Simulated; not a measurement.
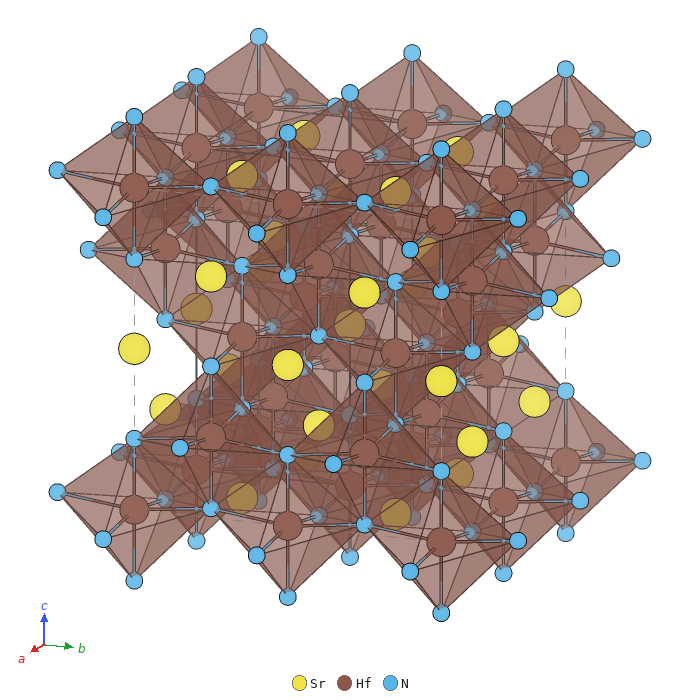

Polyhedra are drawn about Hf (bonds: Hf–N below 2.7 Å); other atoms are plain spheres.

SrHfN2 (space group I4_1/amd, No. 141). Coordinates: the end point of a relaxation with DFT, r2SCAN+rVV10, plane waves, PAW.

Sharing among the drawn polyhedra:

```tsv
site	polyhedron	corner-sharing neighbours	edge-sharing	face-sharing	bond (Å)
Hf	HfN6 octahedron	4	4	0	2.15–2.44
```

They form a three-dimensional framework of corner- and edge-sharing octahedra.

Run time: a run of the r2SCAN+rVV10 relaxation behind this (8 atoms in its input) took 71 s on 2 threads of AMD EPYC 7R13 (Zen 3), with a peak memory of 1.3 GiB. The host was shared with other jobs. The program was a development build.
